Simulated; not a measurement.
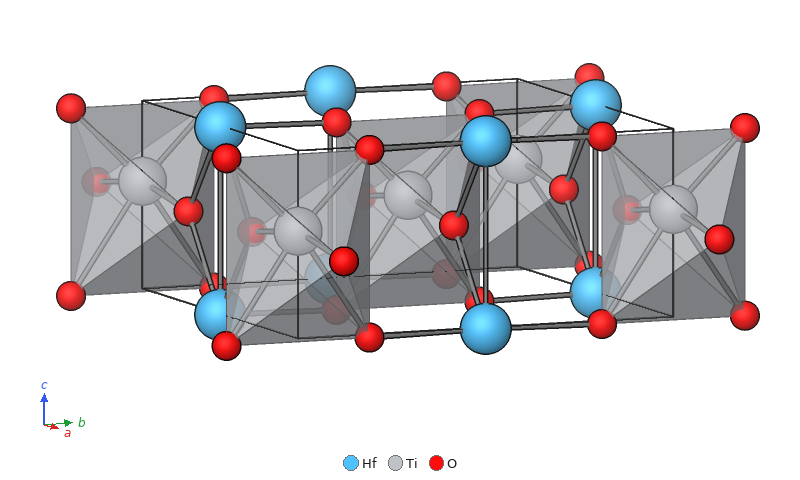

Polyhedral model, viewed slightly off an axis. The conventional unit cell is drawn as a box. Some atoms of the next cells are drawn as well.

HfTiO₄, space group Cmm2 (No. 35), a = 6.631 Å, b = 6.820 Å, c = 3.165 Å, α = 90.00°, β = 90.00°, γ = 90.00°. Its origin is a structure type filled with these elements by a generator (whether the compound takes this form wasn't checked). Earlier steps of the study, as a rule a relaxation of our own, may have changed the cell and positions, so they can lie some per cent off the listed ones. The program was used for an electronic-structure calculation on it.

This one geometry was computed with an electronic-structure code (DFT, plane waves, PAW) at three levels of theory: PBE, r2SCAN and PBE+U (U_eff = 4.00 eV on Ti d).

Q: Which level gives the highest pressure at this volume, and what does that say about its equilibrium volume?

A: Highest: PBE+U (U_eff = 4.00 eV on Ti d) (1.4 GPa), which points to the largest equilibrium volume. Lowest, with the smallest volume: r2SCAN (-5.0 GPa). Levels within 0.5 GPa of each other can't be told apart.

Q: How does the band gap change with the level of theory?

A: PBE: a gap of 2.76 eV, indirect; PBE+U (U_eff = 4.00 eV on Ti d): a gap of 3.10 eV, indirect; r2SCAN: a gap of 3.13 eV, indirect.

Q: Collect the results in a table.

A:
| level | cutoff (eV) | k-mesh of the run's cell | gap (eV) | pressure (GPa) |
| --- | --- | --- | --- | --- |
| PBE | 420 | 6×6×8 | 2.76 | 0.0 |
| r2SCAN | 500 | 6×6×8 | 3.13 | -5.0 |
| PBE+U (U_eff = 4.00 eV on Ti d) | 420 | 6×6×8 | 3.10 | 1.4 |

Gaps are taken on the k-mesh or band path of each run.

Wall-clock times with 6 atoms in the input: PBE+U single point, 35 s; PBE single point, 42 s; r2SCAN single point, 43 s. They ran on 4 threads of Intel Xeon Platinum 8375C (Ice Lake). Launch command: `dft run input.yaml --threads 4 --pin off --max-ram 8192MiB --backend cpu --events-out ev --progress --plain --runs-dir out`. The times give a sense of scale, and aren't a controlled comparison. The hosts were shared, and the program was a development build.
